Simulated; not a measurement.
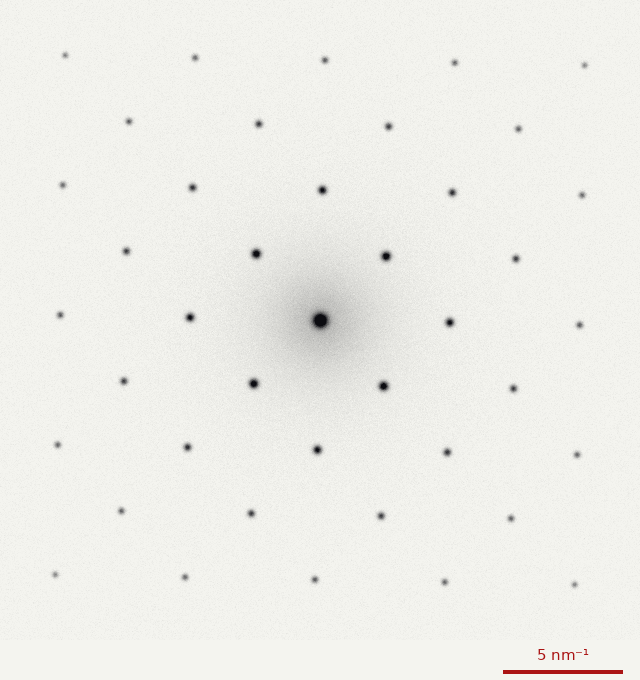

Simulated selected-area electron diffraction pattern (300 kV, kinematic approximation, thin crystal, B = 0.3 Å² for all atoms).

Phase: Ir, space group Pm-3m (No. 221), a = 2.58 Å. Structure: the input geometry of an electronic-structure calculation (not necessarily at equilibrium); the starting structure was generated, so it need not be a known form of this composition.

### Determine the zone axis from the geometry of the pattern.

The spots form a square net with both shortest vectors at d = 2.58 Å, 90.0° apart. They index as 1 0 0 and 0 1 0, so the zone axis is [001] (or an equivalent direction of <001>).

The calculation behind this needed 1.5 s of wall time on 2 threads of Arm Neoverse V2. The host was shared, so the time is rough. The program was a development build.
